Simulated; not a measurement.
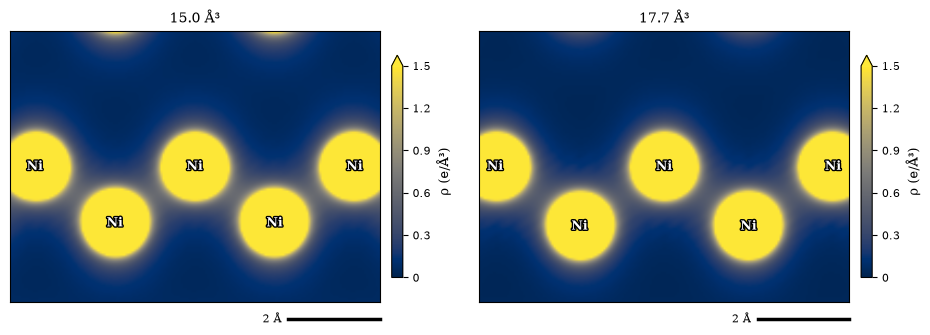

Ni. The valence pseudo-density of cells scaled evenly to different volumes (given per atom above each panel), on the (011̄) plane of each (indices in the axes of the cell below), at one length scale and on one colour scale.

A generated structure, not necessarily the stable one; spin-polarised.

Method: DFT, revPBE, plane waves (420 eV) with PAW, scalar-relativistic.

The largest cell:

```xyz
2
Lattice="0.0000 2.6068 2.6068 2.6068 0.0000 2.6068 2.6068 2.6068 0.0000" Properties=species:S:1:pos:R:3 pbc="T T T"
Ni    0.6517    0.6517    0.6517
Ni    4.5618    4.5618    4.5618
```

| volume (Å³/atom) | Ni–Ni contact in the plane (Å) | ρ at its midpoint (e/Å³) | pressure (GPa) | largest moment (μB) | 
| --- | --- | --- | --- | --- |
| 14.99 | 2.135 | 0.614 | 14.5 | 0.83 | 
| 16.35 | 2.198 | ? | ? | ? | 
| 17.71 | 2.258 | 0.488 | −2.9 | 0.85 | 

Q: Estimate the missing row, and compare with the calculation.

A: Over the known rows ln ρ falls by 1.87 per Å of Ni–Ni distance (the line through the two), which gives 0.546 e/Å³ at 2.198 Å; the calculation gives 0.545 e/Å³. For the pressure, a straight line in volume between the neighbouring rows gives 5.8 GPa; the calculation gives 3.8, lower because pressure rises ever faster on compression. For the largest moment, a straight line in volume between the neighbouring rows gives 0.84 μB; the calculation gives 0.84.

Run times: 3 timed runs behind this (revPBE equation of state; inputs of 2 atoms) needed 5.7 to 6.8 s of wall time each, on 2 threads of Intel Xeon Platinum 8259CL (Skylake/Cascade Lake). The hosts were shared, so the times are rough. The program was a development build.
